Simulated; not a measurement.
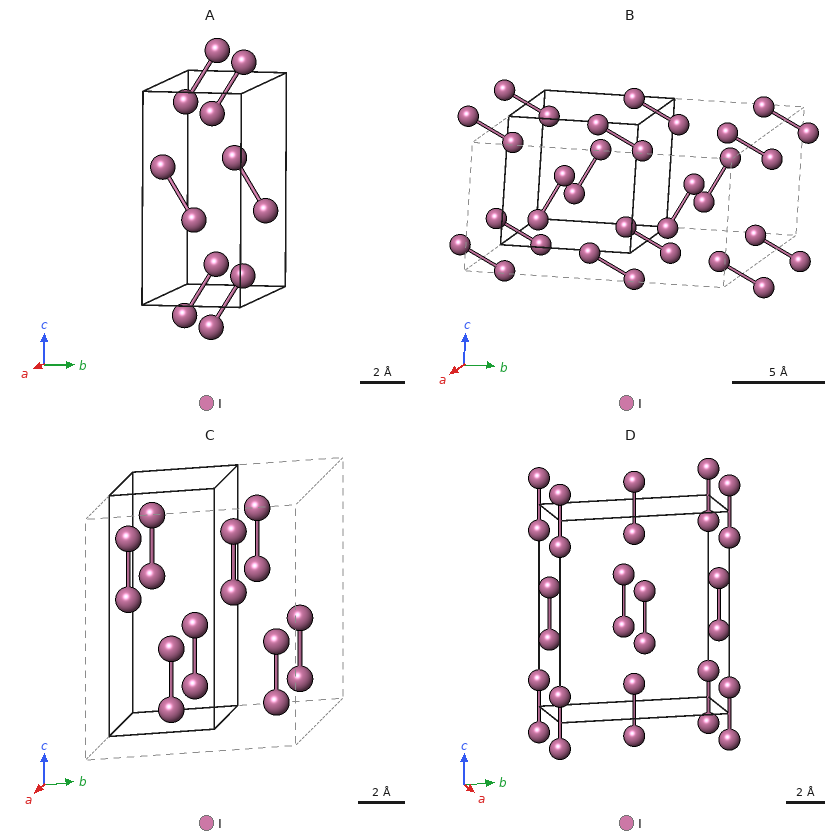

Four structures of I, each relaxed to rest (conventional cells in solid outline, small ones repeated, each panel with its own scale). Method: DFT PBE, scalar-relativistic, plane waves, PAW, without spin polarisation.

What are the structures shown?

A: 8 atoms a cell on a base-centred monoclinic lattice, C2/c; B: 4 atoms a cell on a primitive triclinic lattice, P-1; C: 4 atoms a cell on a primitive hexagonal lattice, P6_3/mmc; D: 8 atoms a cell on a face-centred orthorhombic lattice, Fmmm.

Rank them by energy, lowest first.

B, then A (+22 meV/atom), D (+86 meV/atom) and C (+120 meV/atom), energies at zero smearing.

Collect the results in a table.

| panel | structure | E − E(lowest) (meV/atom) | volume (Å³/atom) | gap (eV) |
| --- | --- | --- | --- | --- |
| B | P-1 | 0 | 59.2 | 1.60 |
| A | C2/c | 22 | 51.8 | 1.03 |
| D | Fmmm | 86 | 54.9 | 0.21 |
| C | P6_3/mmc | 120 | 54.5 | 0.29 |

Some of these may be structure types tried for this composition rather than known phases, and the most stable form need not be among them. Gaps are taken on the k-mesh, the band path or extra points of each run.

Time and hardware: 4 timed runs behind this (PBE cell relaxation; inputs of 2 to 4 atoms) took 41 s to 3.2 min of wall time each, on 1 to 4 threads (processor not recorded). The program was a development build.
